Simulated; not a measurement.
## Lu: single-point calculation (part 2 of 2)

The same run, continued: Lu (slab, 7 atoms in the cell); DFT, PBEsol, all-electron LAPW, scalar-relativistic, no spin polarisation; 5×10×1 k-mesh, Fermi–Dirac smearing of 0.08 eV.

Geometry of the input (Å; fractional positions):
```
8.5473  0.0000  0.0000
0.0000  3.8225  0.0000
0.0000  0.0000  21.1284
Lu 0.9000  0.0000  0.3786
Lu 0.6000  0.5000  0.4191
Lu 0.3000  0.0000  0.4595
Lu 0.0000  0.5000  0.5000
Lu 0.7000  0.0000  0.5405
Lu 0.4000  0.5000  0.5809
Lu 0.1000  0.0000  0.6214
```

**Output, continued**
```
  k-point 2: bands = ["-185.4188", "-185.4188", "-185.4089", "-185.4089", "-185.4076", "-185.4076", "-185.3889", "-185.3889", "-185.3851", "-185.3851", "-184.9059", "-184.9059", "-184.8976", "-184.8976", "-184.8959", "-184.8959", "-184.8911", "-184.8911", "-184.8793", "-184.8793", "-184.8529", "-184.8529", "-184.8492", "-184.8492", "-184.8458", "-184.8458", "-184.8401", "-184.8401", "-184.8335", "-184.8335", "-184.5089", "-184.5043", "-184.5015", "-184.4906", "-184.4790", "-54.8548", "-54.8547", "-54.3177", "-54.3128", "-54.2655", "-54.2631", "-53.8835", "-25.5977", "-25.5890", "-25.5060", "-25.5059", "-25.4553", "-25.4516", "-25.1403", "-25.1030", "-25.0808", "-25.0617", "-25.0279", "-24.9444", "-24.9374", "-24.8716", "-24.8470", "-24.8252", "-24.8163", "-24.8081", "-24.5686", "-24.5047", "-24.4924", "-3.6205", "-3.6198", "-3.6149", "-3.6147", "-3.6138", "-3.6135", "-3.5972", "-3.5970", "-3.5968", "-3.5952", "-3.5746", "-3.5744", "-3.5692", "-3.5691", "-3.1146", "-3.1122", "-3.1076", "-3.1075", "-3.1006", "-3.0986", "-3.0979", "-3.0891", "-3.0855", "-3.0827", "-3.0816", "-3.0796", "-3.0689", "-3.0689", "-3.0416", "-3.0406", "-3.0386", "-3.0382", "-3.0359", "-3.0336", "-3.0310", "-3.0306", "-3.0296", "-3.0268", "-3.0240", "-3.0161", "-3.0151", "-3.0124", "-2.7021", "-2.6940", "-2.6921", "-2.6910", "-2.6825", "-2.6620", "-2.6587", "-2.6064", "-0.9843", "-0.3786", "-0.0878", "0.5353", "0.9189", "1.3047", "1.3962", "1.9966", "2.1677", "2.2414", "2.3260", "2.4339", "2.7084", "2.7870", "3.0108", "3.0469", "3.0781", "3.3164", "3.6449", "3.7347", "4.0871", "4.1149", "4.1618", "4.1669", "4.5188", "4.6084", "5.0952", "5.4037", "5.6888", "5.9076", "6.0778", "6.1030", "6.1119", "6.2536"]
  k-point 17: bands = ["-185.4188", "-185.4188", "-185.4089", "-185.4089", "-185.4076", "-185.4076", "-185.3889", "-185.3889", "-185.3851", "-185.3851", "-184.9059", "-184.9059", "-184.8976", "-184.8976", "-184.8959", "-184.8959", "-184.8911", "-184.8911", "-184.8793", "-184.8793", "-184.8529", "-184.8529", "-184.8492", "-184.8492", "-184.8458", "-184.8458", "-184.8401", "-184.8401", "-184.8335", "-184.8335", "-184.5089", "-184.5043", "-184.5015", "-184.4906", "-184.4790", "-54.8532", "-54.8532", "-54.3126", "-54.3114", "-54.2651", "-54.2640", "-53.8823", "-25.5940", "-25.5765", "-25.5339", "-25.5152", "-25.4993", "-25.4937", "-25.1503", "-25.1249", "-25.1057", "-25.0958", "-24.9910", "-24.9638", "-24.9570", "-24.9143", "-24.8732", "-24.8384", "-24.8317", "-24.8137", "-24.5735", "-24.5305", "-24.4999", "-3.6204", "-3.6184", "-3.6170", "-3.6169", "-3.6139", "-3.6135", "-3.6016", "-3.6007", "-3.5866", "-3.5859", "-3.5802", "-3.5802", "-3.5623", "-3.5622", "-3.1121", "-3.1100", "-3.1071", "-3.1052", "-3.1017", "-3.0986", "-3.0956", "-3.0940", "-3.0813", "-3.0777", "-3.0777", "-3.0755", "-3.0650", "-3.0643", "-3.0434", "-3.0397", "-3.0392", "-3.0376", "-3.0362", "-3.0346", "-3.0344", "-3.0291", "-3.0285", "-3.0256", "-3.0247", "-3.0214", "-3.0125", "-3.0058", "-2.7050", "-2.7005", "-2.6872", "-2.6835", "-2.6764", "-2.6696", "-2.6504", "-0.1679", "-0.1054", "0.0785", "0.1377", "0.4911", "1.0772", "1.8868", "2.0317", "2.1971", "2.2287", "2.2756", "2.3127", "2.4387", "2.4798", "2.6942", "2.7066", "2.8323", "2.8648", "3.0069", "3.5128", "3.5755", "3.7692", "4.0010", "4.4551", "4.5576", "4.8568", "4.9352", "5.1094", "5.1756", "5.6887", "6.1692", "6.3770", "6.3820", "6.6930", "6.8786"]
--- Löwdin populations: 7 sites ---
  site symbol       q [e]
     0     Lu     70.8048
     1     Lu     70.9397
     2     Lu     70.9125
     3     Lu     71.1179
     4     Lu     70.9125
     5     Lu     70.9397
     6     Lu     70.8048
  spilling = 0.001143 (of n_electrons = 497.000000)
```

**File dos.tsv**
```
# E-E_F[eV]	g_bin_mean(E)[states/eV]	N(E)
# format = dft-dos/2
# fermi_ev = 2.274157
# fermi_mp_grid = 5 10 1
# fermi_mp_shift = 0 0 0
# tetrahedron_fermi_ev = 2.280729
# g_bin_mean(E): the states in a bin one row spacing wide, centred on E, divided by that spacing. States that the method places at a single energy (under output.dos.method: tetrahedron, those of a tetrahedron whose four corners have one energy) are counted whole in the row whose bin holds that energy (on the edge of two bins, in the lower row). The sum of g_bin_mean over a run of rows, times the row spacing, is the number of states from half a spacing under the first of them to half a spacing over the last (a plain sum, not the trapezoid rule).
-14.000000	0.000000e0	1.260000e2
-13.800000	0.000000e0	1.260000e2
-13.600000	0.000000e0	1.260000e2
-13.400000	0.000000e0	1.260000e2
-13.200000	0.000000e0	1.260000e2
-13.000000	0.000000e0	1.260000e2
-12.800000	0.000000e0	1.260000e2
-12.600000	0.000000e0	1.260000e2
-12.400000	0.000000e0	1.260000e2
-12.200000	0.000000e0	1.260000e2
-12.000000	0.000000e0	1.260000e2
-11.800000	0.000000e0	1.260000e2
-11.600000	0.000000e0	1.260000e2
-11.400000	0.000000e0	1.260000e2
-11.200000	0.000000e0	1.260000e2
-11.000000	0.000000e0	1.260000e2
-10.800000	0.000000e0	1.260000e2
-10.600000	0.000000e0	1.260000e2
-10.400000	0.000000e0	1.260000e2
-10.200000	0.000000e0	1.260000e2
-10.000000	0.000000e0	1.260000e2
-9.800000	0.000000e0	1.260000e2
-9.600000	0.000000e0	1.260000e2
-9.400000	0.000000e0	1.260000e2
-9.200000	0.000000e0	1.260000e2
-9.000000	0.000000e0	1.260000e2
-8.800000	0.000000e0	1.260000e2
-8.600000	0.000000e0	1.260000e2
-8.400000	0.000000e0	1.260000e2
-8.200000	0.000000e0	1.260000e2
-8.000000	0.000000e0	1.260000e2
-7.800000	0.000000e0	1.260000e2
-7.600000	0.000000e0	1.260000e2
-7.400000	0.000000e0	1.260000e2
-7.200000	0.000000e0	1.260000e2
-7.000000	0.000000e0	1.260000e2
-6.800000	0.000000e0	1.260000e2
-6.600000	0.000000e0	1.260000e2
-6.400000	0.000000e0	1.260000e2
-6.200000	0.000000e0	1.260000e2
-6.000000	0.000000e0	1.260000e2
-5.800000	1.400000e2	1.540000e2
-5.600000	0.000000e0	1.540000e2
-5.400000	2.401111e2	1.540867e2
-5.200000	4.164145e1	2.102030e2
-5.000000	7.011231e1	2.105675e2
-4.800000	1.853957e0	2.246462e2
-4.600000	8.129020e-1	2.248293e2
-4.400000	1.288212e0	2.250344e2
-4.200000	1.239512e0	2.252858e2
-4.000000	1.308368e0	2.255430e2
-3.800000	1.863804e0	2.258447e2
-3.600000	1.508897e0	2.262045e2
-3.400000	2.075039e0	2.264979e2
-3.200000	2.975936e0	2.270895e2
-3.000000	2.639276e0	2.276077e2
-2.800000	3.154913e0	2.281944e2
-2.600000	3.979744e0	2.289096e2
-2.400000	3.567290e0	2.297447e2
-2.200000	3.924530e0	2.303543e2
-2.000000	5.676152e0	2.313469e2
-1.800000	4.983964e0	2.324338e2
-1.600000	4.818980e0	2.334516e2
-1.400000	3.687102e0	2.342647e2
-1.200000	7.651576e0	2.353931e2
-1.000000	6.122238e0	2.368372e2
-0.800000	5.932275e0	2.380211e2
-0.600000	4.610957e0	2.390383e2
-0.400000	5.562291e0	2.400461e2
-0.200000	1.061059e1	2.414458e2
0.000000	2.179942e1	2.447936e2
0.200000	1.935232e1	2.490412e2
0.400000	1.178929e1	2.522769e2
0.600000	1.247570e1	2.545634e2
0.800000	1.317884e1	2.571416e2
1.000000	9.172028e0	2.593435e2
1.200000	1.340577e1	2.616223e2
1.400000	1.108634e1	2.643209e2
1.600000	1.100859e1	2.662542e2
1.800000	1.303339e1	2.689381e2
2.000000	1.063856e1	2.712170e2
2.200000	1.049207e1	2.731937e2
2.400000	1.121214e1	2.752263e2
2.600000	9.006264e0	2.774081e2
2.800000	1.092870e1	2.794108e2
3.000000	5.729738e0	2.808988e2
3.200000	8.382578e0	2.826367e2
3.400000	1.037161e1	2.843017e2
3.600000	1.224812e1	2.866597e2
3.800000	1.118408e1	2.888659e2
4.000000	8.801360e0	2.910244e2
4.200000	4.486851e0	2.923450e2
4.400000	4.387392e0	2.930007e2
4.600000	2.115425e0	2.938781e2
4.800000	0.000000e0	2.940000e2
5.000000	0.000000e0	2.940000e2
5.200000	0.000000e0	2.940000e2
5.400000	0.000000e0	2.940000e2
5.600000	0.000000e0	2.940000e2
5.800000	0.000000e0	2.940000e2
6.000000	0.000000e0	2.940000e2
6.200000	0.000000e0	2.940000e2
6.400000	0.000000e0	2.940000e2
6.600000	0.000000e0	2.940000e2
6.800000	0.000000e0	2.940000e2
7.000000	0.000000e0	2.940000e2
7.200000	0.000000e0	2.940000e2
7.400000	0.000000e0	2.940000e2
7.600000	0.000000e0	2.940000e2
7.800000	0.000000e0	2.940000e2
8.000000	0.000000e0	2.940000e2
```

**File populations.tsv**
```
# site	symbol	l	j	q
# orbitals = lowdin
# n_electrons = 497.000000
# spilling = 0.001143
# projection_atom_Lu: 1s2 2s2 2p6 3s2 3p6 3d10 4s2 4p6 4d10 4f14 5s2 5p6 5d1 6s2
0	Lu	0_1S	-	2.000000
0	Lu	0_2S	-	1.999987
0	Lu	0_3S	-	1.999831
0	Lu	0_4S	-	1.998250
0	Lu	0_5S	-	1.971111
0	Lu	0_6S	-	1.070461
0	Lu	1_2P	-	6.000000
0	Lu	1_3P	-	5.999997
0	Lu	1_4P	-	5.999879
0	Lu	1_5P	-	5.977559
0	Lu	2_3D	-	9.999999
0	Lu	2_4D	-	9.999980
0	Lu	2_5D	-	1.792511
0	Lu	3_4F	-	13.995258
1	Lu	0_1S	-	2.000000
1	Lu	0_2S	-	1.999982
1	Lu	0_3S	-	1.999775
1	Lu	0_4S	-	1.997666
1	Lu	0_5S	-	1.961572
1	Lu	0_6S	-	0.956156
1	Lu	1_2P	-	6.000000
1	Lu	1_3P	-	5.999997
1	Lu	1_4P	-	5.999859
1	Lu	1_5P	-	5.974193
1	Lu	2_3D	-	9.999999
1	Lu	2_4D	-	9.999972
1	Lu	2_5D	-	2.059028
1	Lu	3_4F	-	13.991535
2	Lu	0_1S	-	1.999999
2	Lu	0_2S	-	1.999981
2	Lu	0_3S	-	1.999766
2	Lu	0_4S	-	1.997571
2	Lu	0_5S	-	1.959898
2	Lu	0_6S	-	0.903713
2	Lu	1_2P	-	6.000000
2	Lu	1_3P	-	5.999997
2	Lu	1_4P	-	5.999853
2	Lu	1_5P	-	5.973590
2	Lu	2_3D	-	9.999999
2	Lu	2_4D	-	9.999971
2	Lu	2_5D	-	2.086468
2	Lu	3_4F	-	13.991716
3	Lu	0_1S	-	1.999999
3	Lu	0_2S	-	1.999978
3	Lu	0_3S	-	1.999721
3	Lu	0_4S	-	1.997109
3	Lu	0_5S	-	1.952505
3	Lu	0_6S	-	0.857177
3	Lu	1_2P	-	6.000000
3	Lu	1_3P	-	5.999997
3	Lu	1_4P	-	5.999844
3	Lu	1_5P	-	5.972315
3	Lu	2_3D	-	9.999999
3	Lu	2_4D	-	9.999964
3	Lu	2_5D	-	2.352017
3	Lu	3_4F	-	13.987261
4	Lu	0_1S	-	1.999999
4	Lu	0_2S	-	1.999981
4	Lu	0_3S	-	1.999766
4	Lu	0_4S	-	1.997571
4	Lu	0_5S	-	1.959898
4	Lu	0_6S	-	0.903713
4	Lu	1_2P	-	6.000000
4	Lu	1_3P	-	5.999997
4	Lu	1_4P	-	5.999853
4	Lu	1_5P	-	5.973590
4	Lu	2_3D	-	9.999999
4	Lu	2_4D	-	9.999971
4	Lu	2_5D	-	2.086468
4	Lu	3_4F	-	13.991716
5	Lu	0_1S	-	2.000000
5	Lu	0_2S	-	1.999982
5	Lu	0_3S	-	1.999775
5	Lu	0_4S	-	1.997666
5	Lu	0_5S	-	1.961572
5	Lu	0_6S	-	0.956156
5	Lu	1_2P	-	6.000000
5	Lu	1_3P	-	5.999997
5	Lu	1_4P	-	5.999859
5	Lu	1_5P	-	5.974193
5	Lu	2_3D	-	9.999999
5	Lu	2_4D	-	9.999972
5	Lu	2_5D	-	2.059028
5	Lu	3_4F	-	13.991535
6	Lu	0_1S	-	2.000000
6	Lu	0_2S	-	1.999987
6	Lu	0_3S	-	1.999831
6	Lu	0_4S	-	1.998250
6	Lu	0_5S	-	1.971111
6	Lu	0_6S	-	1.070461
6	Lu	1_2P	-	6.000000
6	Lu	1_3P	-	5.999997
6	Lu	1_4P	-	5.999879
6	Lu	1_5P	-	5.977559
6	Lu	2_3D	-	9.999999
6	Lu	2_4D	-	9.999980
6	Lu	2_5D	-	1.792511
6	Lu	3_4F	-	13.995258
```

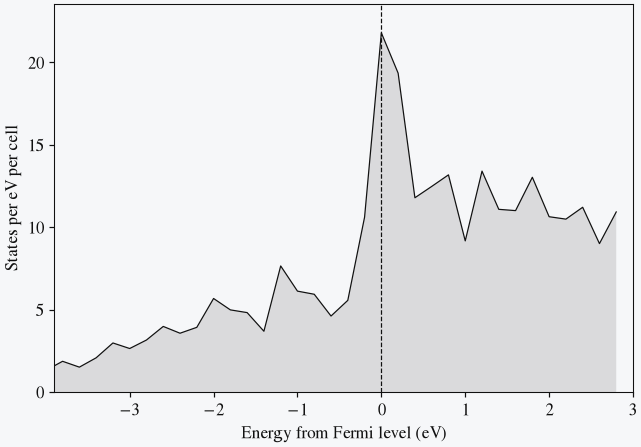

Density of states, with energies from the Fermi level. There are states at the Fermi level: a metal at this level of theory.

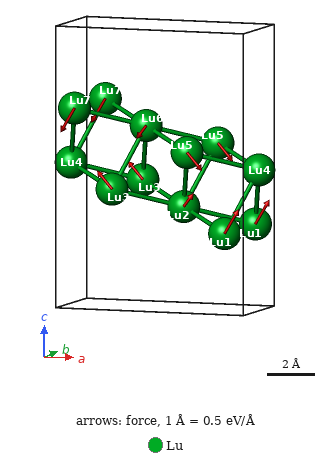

Forces on the atoms as red arrows (ball-and-stick view of the cell of the calculation, with the vacuum cut short, seen slightly off an axis; atoms are numbered from 1 in the order of the input). The largest act on Lu1, Lu7 (0.63 eV/Å); Lu3, Lu5 (0.52 eV/Å); Lu2, Lu6 (0.37 eV/Å). The geometry is not a stationary point of this energy.

**Summary**

```tsv
quantity	value
outcome	converged
electrons in bands	245
free energy	−2772849.1846 eV
Fermi energy	2.274 eV
electronic character	metal
largest force (length of the vector)	0.627 eV/Å
hardware	3 threads of Arm Neoverse N1, 16 GiB of memory available, shared host
wall time	12 min (CPU time 35 min)
peak memory	2 GiB
```
